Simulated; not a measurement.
H$_{4}$C: several calculations on one system

Part 1: Relaxation

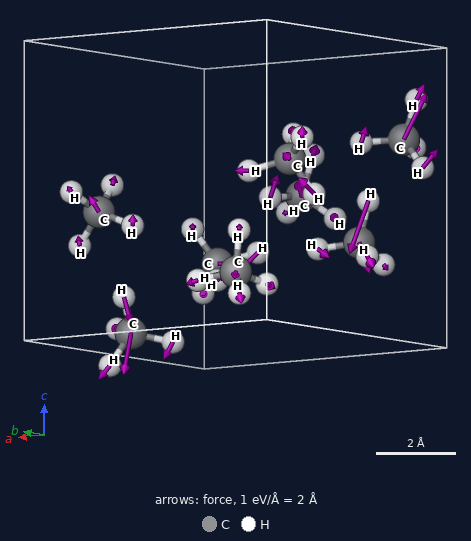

Starting geometry of an amorphous cell of composition H₄C with the computed forces as purple arrows. A ball-and-stick model of the cell of the calculation, seen from a free direction.

The cell holds 8 CH4. The run prepares the start of a later molecular dynamics calculation, from a guessed geometry.

All numbers below come from DFT PBE, scalar-relativistic, plane waves, PAW. Set-up: plane-wave cutoff 420 eV; k-point mesh 1 × 1 × 1; occupations fermi dirac; smearing width 0.02 eV; no spin polarisation; atoms relaxed in a fixed cell; force threshold 0.3 eV/Å; at most 15 steps.

### What follows when this structure is relaxed?

It isn't relaxed: the largest force vector, on an H atom, is 0.75 eV/Å. The final displacements follow the starting forces only in part (cosine between the two patterns 0.59). Over 6 accepted moves (7 points after the start) the energy falls by 1.755 eV per cell of the calculation. Largest force component: 0.7 eV/Å at the start, 0.21 eV/Å at the end. 1 step only repeated the SCF at the same geometry. The forces were under the threshold at step 1 (counted from 0), but the run went on from there. An H atom moves most: 1.04 Å roughly along [−2 1 3]. By element the largest moves are H 1.04 Å, C 0.88 Å. The lattice vectors keep their values. Among the contacts that change: C–H 1.090 → 1.098 Å. The run took 21 s on 1 thread of Arm Neoverse V1 (shared host), peak memory 0.41 GiB.

Limits of the set-up: the program's low-accuracy preset was used; the periodic images lie only 7.7 Å apart, so the values are limited by the cell's size.

Part 2: Dynamics

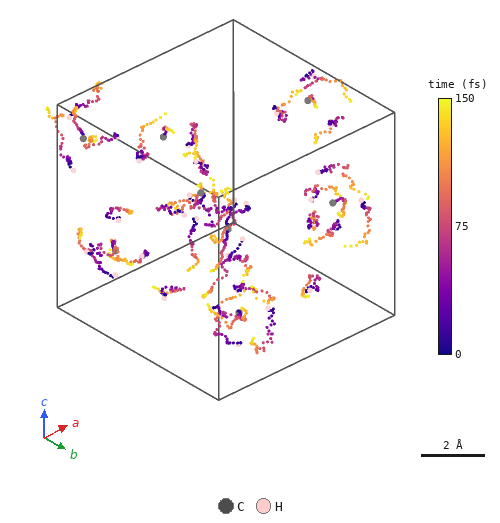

First-principles dynamics of a periodic cell with 8 CH4 at 0.47 g/cm³, 150 fs long. Dots mark each atom's position at evenly spaced times, coloured by time; spheres stand at the starting positions. Seen from a free direction in the simulation cell.

Computed with an electronic-structure code, DFT PBE, scalar-relativistic, plane waves, PAW. Set-up: plane-wave cutoff 420 eV; k-point mesh 1 × 1 × 1; Fermi-Dirac smearing 0.02 eV; low-accuracy preset; Langevin thermostat (NVT); set temperature 1000 K; time step 0.5 fs; H given the mass 2.014 u; friction 0.02 per fs.

> How do the atoms move?

Root-mean-square distances from the starting positions over the second half, with the common drift of all atoms taken out: H 1.35 Å, C 0.72 Å. The heavy atoms stay within a fraction of a molecule's size of their starting places, while the hydrogen atoms travel further, as molecules turn; so short a run doesn't tell a liquid from a solid. Over the second half the temperature averages 945 K (spread ±64 K). The potential energy in the second half lies on average 80.0 meV per atom above the first frame.

Limits of the set-up: the program's low-accuracy preset was used; masses were changed (H 2.014 u), which shifts the vibrations; the periodic images lie only 7.7 Å apart, so the values are limited by the cell's size.

The run took 10 min on 1 thread of Arm Neoverse V1 (shared host), peak memory 0.43 GiB.

Part 3: Dynamics

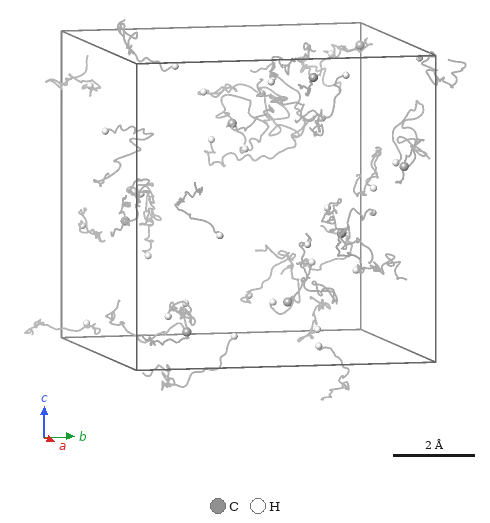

A Born-Oppenheimer molecular dynamics run of a periodic cell with 8 CH4 at 0.47 g/cm³, 200 fs long. It starts from the last geometry of an earlier run, with fresh velocities. Lines trace each atom's path, in the colour of its element; spheres stand at the starting positions. Seen slightly off an axis in the simulation cell.

Theory: DFT PBE, scalar-relativistic, plane waves, PAW. Run with plane-wave cutoff 420 eV; k-point mesh 1 × 1 × 1; Fermi-Dirac smearing 0.02 eV; low-accuracy preset; Langevin thermostat (NVT); set temperature 1000 K; time step 0.5 fs; H given the mass 2.014 u; friction 0.02 per fs.

Input file:
```yaml
accuracy: low
crystal:
  lattice:
    - [7.683475, 0.0, 0.0]
    - [0.0, 7.683475, 0.0]
    - [0.0, 0.0, 7.683475]
  atoms:
    - { symbol: C, position: [0.07280492, 0.19488794, 0.38315751] }
    - { symbol: H, position: [-0.02563687, 0.2848458, 0.4290931] }
    - { symbol: H, position: [0.16718049, 0.19806681, 0.4872398] }
    - { symbol: H, position: [0.13661652, 0.25537074, 0.2749007] }
    - { symbol: H, position: [0.00928461, 0.06753518, 0.36448874] }
    - { symbol: C, position: [0.05075454, -0.01504692, 0.93291296] }
    - { symbol: H, position: [0.10827061, 0.05673829, 1.05686671] }
    - { symbol: H, position: [0.12957172, -0.13085691, 0.91643232] }
    - { symbol: H, position: [0.05490367, 0.08164214, 0.82463861] }
    - { symbol: H, position: [-0.08539372, -0.03302896, 0.98399592] }
    - { symbol: C, position: [0.83771075, 0.63135659, -0.07879568] }
    - { symbol: H, position: [0.75812663, 0.66955193, 0.03552215] }
    - { symbol: H, position: [0.84210918, 0.48980335, -0.08913213] }
    - { symbol: H, position: [0.94814945, 0.71304113, -0.06209925] }
    - { symbol: H, position: [0.77260269, 0.67775616, -0.21946323] }
    - { symbol: C, position: [0.55302085, 0.28018381, 0.070049] }
    - { symbol: H, position: [0.59741849, 0.42750009, 0.05707355] }
    - { symbol: H, position: [0.65504898, 0.19253451, 0.13407397] }
    - { symbol: H, position: [0.56128495, 0.23922796, -0.06141665] }
    - { symbol: H, position: [0.44317543, 0.30386013, 0.151298] }
    - { symbol: C, position: [0.37729939, 0.66160728, 0.13878966] }
    - { symbol: H, position: [0.35562348, 0.76617536, 0.04422894] }
    - { symbol: H, position: [0.50658577, 0.57948116, 0.15428203] }
    - { symbol: H, position: [0.27572112, 0.55759637, 0.152644] }
    - { symbol: H, position: [0.39377316, 0.73815567, 0.26846668] }
    - { symbol: C, position: [0.88811992, 0.71259893, 0.41565963] }
    - { symbol: H, position: [0.94446409, 0.58536476, 0.38900247] }
    - { symbol: H, position: [0.85184193, 0.77079322, 0.29047018] }
    - { symbol: H, position: [0.96660401, 0.79820862, 0.48973408] }
    - { symbol: H, position: [0.75491829, 0.69924663, 0.48500219] }
    - { symbol: C, position: [0.27174761, 0.50228683, 0.71463418] }
    - { symbol: H, position: [0.24582414, 0.60516376, 0.80617082] }
    - { symbol: H, position: [0.38855668, 0.51591567, 0.64284875] }
    - { symbol: H, position: [0.14456415, 0.46454979, 0.64915392] }
    - { symbol: H, position: [0.28366234, 0.40338409, 0.82085968] }
    - { symbol: C, position: [0.60720937, -0.00702719, 0.59656913] }
    - { symbol: H, position: [0.60863736, 0.11325871, 0.53085676] }
    - { symbol: H, position: [0.7346793, -0.06650051, 0.62376871] }
    - { symbol: H, position: [0.54511815, -0.09374638, 0.5213553] }
    - { symbol: H, position: [0.55383769, 0.00736102, 0.73218216] }
basis:
  ecutwfc: 420.0
kpoints:
  mp_grid: { grid: [1, 1, 1] }
hamiltonian:
  xc: pbe
scf:
  occupations: { method: fermi_dirac, width: 0.02 }
  lower_state_search: "off"
md:
  timestep: 0.5
  n_steps: 400
  ensemble: nvt_langevin
  temperature: 1000.0
  initial_velocities: maxwell_boltzmann
  seed: 457552
  friction: 0.02
  masses: [{ species: H, mass: 2.014 }]
```

Launched with:
```bash
dft run input.yaml --threads 1 --pin off --max-ram 3072MiB --backend cpu --events-out ev --progress --plain --runs-dir out
```

**Describe the motion.**

In the second half of the run the atoms are, in the root-mean-square, this far from where they began (common drift taken out): H 1.43 Å, C 0.89 Å. The molecules turn and drift from their places. Over the second half the temperature averages 981 K (spread ±114 K). The potential energy in the second half lies on average 20.0 meV per atom above the first frame.

Limits of the set-up: the program's low-accuracy preset was used; masses were changed (H 2.014 u), which shifts the vibrations; the periodic images lie only 7.7 Å apart, so the values are limited by the cell's size.
